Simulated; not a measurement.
## SiC3: a changed input and its effect

System: SiC3 (R3m, 4 atoms in the cell).
Method of run 1: DFT, PBE, plane waves, PAW, no spin polarisation.

The structure was built on a prototype by a generator. The geometry comes from this level: PBE. Text and figures count atoms from 1; the logs count them from 0 in places.

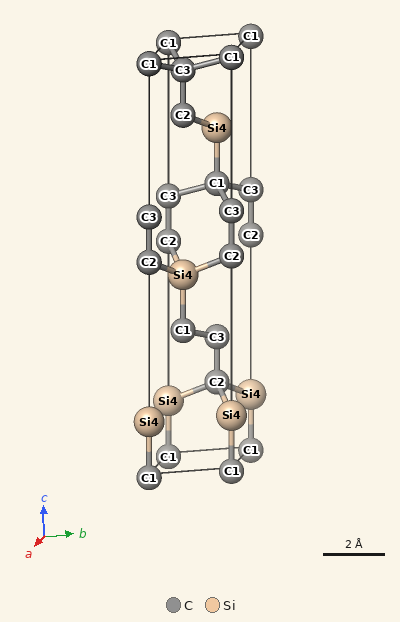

Figure 1. The structure as given in the input (ball-and-stick view of the cell 3 times as large as that of the calculation, set on its symmetry axes, seen slightly off an axis; atoms are numbered from 1 in the order of the input). Near neighbours in the crystal (not all of them lie inside the picture): C has 3 C at 1.72 Å and 1 Si at 1.90 Å; C has 1 C at 1.54 Å and 3 Si at 1.80 Å; C has 4 C at 1.54 to 1.72 Å; Si has 4 C at 1.80 to 1.90 Å.

## Input file, run 1
```yaml
crystal:
  lattice:
    - [1.4191851026, 0.819366901, 4.6942357031]
    - [-1.4191851026, 0.819366901, 4.6942357031]
    - [0.0, -1.6387338021, 4.6942357031]
  atoms:
    - { symbol: C, position: [1.0086192312, 0.0086192312, 0.0086192312] }
    - { symbol: C, position: [0.4883538732, 0.4883538732, 0.4883538732] }
    - { symbol: C, position: [0.3791214684, 0.3791214684, 0.3791214684] }
    - { symbol: Si, position: [0.8739054272, 0.8739054272, 0.8739054272] }
kpoints:
  mp_grid: { grid: [8, 8, 8] }
hamiltonian:
  xc: pbe
scf:
  occupations: { method: fixed }
  n_extra_bands: 5
output:
  forces: true
  stress: true
  eigenvalues: true
```

Launched with:
```bash
dft run input.yaml --threads 2 --pin off --max-ram 2764MiB --backend cpu --events-out ev --progress --plain --runs-dir out
```

Hardware: 2 threads of Arm Neoverse V1, 24 GiB of memory available, shared host.

## Output, shortened to warnings, some set-up lines, iterations and results (run 1)
```
Basis set: ecut = 420 eV, 663 PW (Γ), FFT grids on a1−a3, a2−a3, a3, exchange–correlation on 40×40×72 points (8 copies of the dense FFT grid, shifted against one another)
Symmetry: 6 space group operations
k-points: 65 of 512 (time reversal used)
Initial density: superposition of atomic densities (neutral atoms: chi_scale 0, normalization atom), corrected by the library's trained network
[...]
SCF iter   1: F=—  HF=-1386.571760 eV  |F-HF|=—  |Δ(HF+E_count)|=         —  Δρ=7.43e-3  dr2=3.77e-2  ethr=1.77e-3  ⟨swp⟩=5.3  Hψ=4602  notcnv=0  defer=178
SCF iter   2: F=—  HF=-1386.566242 eV  |F-HF|=—  |Δ(HF+E_count)|=   5.52e-3  Δρ=6.22e-3  dr2=1.81e-2  ethr=2.35e-4  ⟨swp⟩=2.4  Hψ=1742  notcnv=0  defer=190
SCF iter   3: F=—  HF=-1386.562004 eV  |F-HF|=—  |Δ(HF+E_count)|=   4.24e-3  Δρ=1.89e-3  dr2=6.44e-4  ethr=1.13e-4  ⟨swp⟩=2.1  Hψ=1233  notcnv=0  defer=190
SCF iter   4: F=—  HF=-1386.562064 eV  |F-HF|=—  |Δ(HF+E_count)|=   6.00e-5  Δρ=5.09e-4  dr2=7.06e-5  ethr=4.03e-6  ⟨swp⟩=2.3  Hψ=1364  notcnv=0  defer=190
SCF iter   5: F=—  HF=-1386.562087 eV  |F-HF|=—  |Δ(HF+E_count)|=   2.30e-5  Δρ=1.31e-4  dr2=2.37e-6  ethr=4.42e-7  ⟨swp⟩=2.4  Hψ=1315  notcnv=0  defer=67
SCF iter   6: F=—  HF=-1386.562089 eV  |F-HF|=—  |Δ(HF+E_count)|=   2.28e-6  Δρ=3.04e-5  dr2=1.72e-7  ethr=1.48e-8  ⟨swp⟩=2.2  Hψ=1257  notcnv=0  defer=67
SCF iter   7: F=-1386.562090 eV  HF=-1386.562090 eV  |F-HF|=2.57e-9  |Δ(HF+E_count)|=   1.34e-7  Δρ=4.78e-6  dr2=5.13e-9  ethr=6.25e-10  ⟨swp⟩=9.5  Hψ=4699  notcnv=0
SCF 1 converged in 7 iterations: F = -1386.562090 eV  dr2 = 5.13e-9
SCF converged after 7 iterations
Free energy (F): -1386.562090 eV
Harris-Foulkes:  -1386.562090 eV  (|F-HF|=2.57e-9)
Internal energy: -1386.562090 eV  (E = F + TS)
E sigma→0 (E₀):  -1386.562090 eV
Fermi energy:    11.184430 eV
--- Per-component energies (eV) ---
  E_band       = 55.626076
  E_kinetic    = 313.348103
  E_local      = -257.570878  (includes V_loc(G=0)·N_el)
  E_nonlocal   = 105.756947
  E_hartree    = 71.924667
  E_xc         = -201.269996
  E_vxc        = -228.048509  (∫ρ·V_xc dr)
  E_paw        = -810.005718  (= ΣΔE_a)
  E_vpaw       = -21.709097  (= ΣTr[D̂ρ^β])
  E_aug_tail   = 0.000028  (compensation charges beyond the density's cutoff)
  E_ewald      = -608.745243
  E_smearing   = -0.000000  (= −TS)
  E_closure    = 0.000000  (closes the sum)
  Σ components = -1386.562090   (vs F -1386.562090, Δ=0.00e0)
--- Forces (eV/Å), atoms counted from 1 ---
  atom   1  C     -0.00000000    -0.00000000     0.00043954
  atom   2  C      0.00000000    -0.00000000     0.00218554
  atom   3  C      0.00000000     0.00000000    -0.00001903
  atom   4  Si     0.00000000     0.00000000    -0.00256384
  max |Σ_I F_I| component: 4.22e-5 eV/Å
--- Stress (GPa, compression-positive) ---
        0.013258       0.000000       0.000000
        0.000000       0.013258       0.000000
        0.000000       0.000000      -0.013630
  P = ⅓ Tr σ = 0.0043 GPa (0.043 kbar)
```

For run 2 the input was changed thus:
```diff
-    - [1.4191851026, 0.819366901, 4.6942357031]
-    - [-1.4191851026, 0.819366901, 4.6942357031]
-    - [0.0, -1.6387338021, 4.6942357031]
+    - [1.447019328, 0.8354369985, 4.7863029143]
+    - [-1.447019328, 0.8354369985, 4.7863029143]
+    - [0.0, -1.6708739971, 4.7863029143]
```

What does this change do to the results?

With the same functional and potentials, run 2 lies 23.0 meV per atom higher. The pressure goes from 0.00 to −14.29 GPa. The largest force goes from 0.003 to 0.352 eV/Å. The volume per atom goes from 8.19 to 8.68 Å³. The cell is scaled evenly with the atoms at fixed fractional positions, so −ΔP/Δ ln V estimates the bulk modulus midway between the two volumes: about 250 GPa. The number of SCF iterations is the same. The plane waves at Γ go from 663 to 675.

## Output, shortened to warnings, some set-up lines, iterations and results (run 2)
```
Basis set: ecut = 420 eV, 675 PW (Γ), FFT grids on a1−a3, a2−a3, a3, exchange–correlation on 40×40×72 points (8 copies of the dense FFT grid, shifted against one another)
Symmetry: 6 space group operations
k-points: 65 of 512 (time reversal used)
Initial density: superposition of atomic densities (neutral atoms: chi_scale 0, normalization atom), corrected by the library's trained network
[...]
SCF iter   1: F=—  HF=-1386.479146 eV  |F-HF|=—  |Δ(HF+E_count)|=         —  Δρ=6.65e-3  dr2=3.50e-2  ethr=1.77e-3  ⟨swp⟩=5.1  Hψ=4554  notcnv=0  defer=182
SCF iter   2: F=—  HF=-1386.474302 eV  |F-HF|=—  |Δ(HF+E_count)|=   4.84e-3  Δρ=6.09e-3  dr2=1.82e-2  ethr=2.19e-4  ⟨swp⟩=2.5  Hψ=1740  notcnv=0  defer=190
SCF iter   3: F=—  HF=-1386.470134 eV  |F-HF|=—  |Δ(HF+E_count)|=   4.17e-3  Δρ=1.65e-3  dr2=5.39e-4  ethr=1.13e-4  ⟨swp⟩=2.2  Hψ=1233  notcnv=0  defer=190
SCF iter   4: F=—  HF=-1386.470223 eV  |F-HF|=—  |Δ(HF+E_count)|=   8.95e-5  Δρ=5.28e-4  dr2=7.88e-5  ethr=3.37e-6  ⟨swp⟩=2.3  Hψ=1363  notcnv=0  defer=190
SCF iter   5: F=—  HF=-1386.470255 eV  |F-HF|=—  |Δ(HF+E_count)|=   3.18e-5  Δρ=1.33e-4  dr2=2.46e-6  ethr=4.92e-7  ⟨swp⟩=2.4  Hψ=1299  notcnv=0  defer=66
SCF iter   6: F=—  HF=-1386.470258 eV  |F-HF|=—  |Δ(HF+E_count)|=   2.72e-6  Δρ=3.71e-5  dr2=2.17e-7  ethr=1.54e-8  ⟨swp⟩=2.4  Hψ=1291  notcnv=0  defer=66
SCF iter   7: F=-1386.470258 eV  HF=-1386.470258 eV  |F-HF|=1.36e-9  |Δ(HF+E_count)|=   2.46e-7  Δρ=5.61e-6  dr2=1.08e-8  ethr=6.25e-10  ⟨swp⟩=9.3  Hψ=4800  notcnv=0
SCF 1 converged in 7 iterations: F = -1386.470258 eV  dr2 = 1.08e-8
SCF converged after 7 iterations
Free energy (F): -1386.470258 eV
Harris-Foulkes:  -1386.470258 eV  (|F-HF|=1.36e-9)
Internal energy: -1386.470258 eV  (E = F + TS)
E sigma→0 (E₀):  -1386.470258 eV
Fermi energy:    10.339542 eV
--- Per-component energies (eV) ---
  E_band       = 46.043553
  E_kinetic    = 306.743621
  E_local      = -265.253610  (includes V_loc(G=0)·N_el)
  E_nonlocal   = 104.513464
  E_hartree    = 73.276821
  E_xc         = -199.286573
  E_vxc        = -225.453323  (∫ρ·V_xc dr)
  E_paw        = -809.428320  (= ΣΔE_a)
  E_vpaw       = -21.060757  (= ΣTr[D̂ρ^β])
  E_aug_tail   = 0.000026  (compensation charges beyond the density's cutoff)
  E_ewald      = -597.035688
  E_smearing   = -0.000000  (= −TS)
  E_closure    = -0.000000  (closes the sum)
  Σ components = -1386.470258   (vs F -1386.470258, Δ=0.00e0)
--- Forces (eV/Å), atoms counted from 1 ---
  atom   1  C     -0.00000000     0.00000000    -0.12600698
  atom   2  C      0.00000000    -0.00000000     0.12692562
  atom   3  C      0.00000000    -0.00000000     0.35073040
  atom   4  Si     0.00000000     0.00000000    -0.35160804
  max |Σ_I F_I| component: 4.10e-5 eV/Å
--- Stress (GPa, compression-positive) ---
      -13.431110      -0.000000       0.000000
       -0.000000     -13.431110       0.000000
        0.000000       0.000000     -16.016007
  P = ⅓ Tr σ = -14.2927 GPa (-142.927 kbar)
```

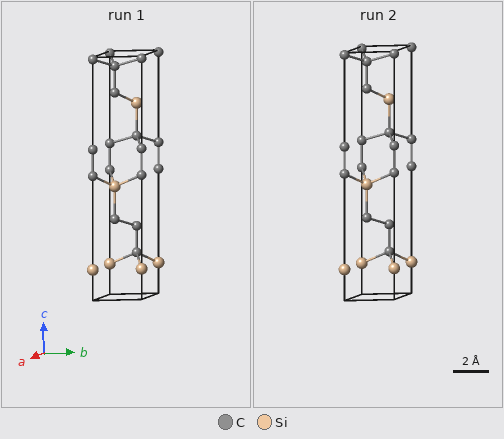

Figure 2. The two input geometries at one scale (ball-and-stick view of the cell 3 times as large as that of the calculation, set on its symmetry axes, seen slightly off an axis). No atom moves by more than 0.005 Å relative to the cell. Cell: a = b 2.838 → 2.894 Å (+2.0 %), c 14.083 → 14.359 Å (+2.0 %). Volume +6.0 %. Among the contacts that change: C–Si 1.897 → 1.934 Å, C–Si 1.796 → 1.831 Å, C–C 1.720 → 1.754 Å, C–C 1.538 → 1.568 Å.

## The two runs side by side

| quantity | run 1 | run 2 |
| --- | --- | --- |
| outcome | converged | converged |
| free energy per atom (eV) | −346.6405 | −346.6176 |
| gap on the mesh (eV) | 1.51 | 1.53 |
| pressure (GPa) | 0.00 | −14.29 |
| volume per atom (Å³) | 8.19 | 8.68 |
| largest force (eV/Å) | 0.003 | 0.352 |
| SCF iterations | 7 | 7 |
| irreducible k-points | 65 | 65 |
| plane waves at Γ | 663 | 675 |
| wall time (shared host) | 1.6 s | 1.7 s |

For run 2: The cell is under a tension of 14.3 GPa at this level, so it is not at its volume of zero pressure.
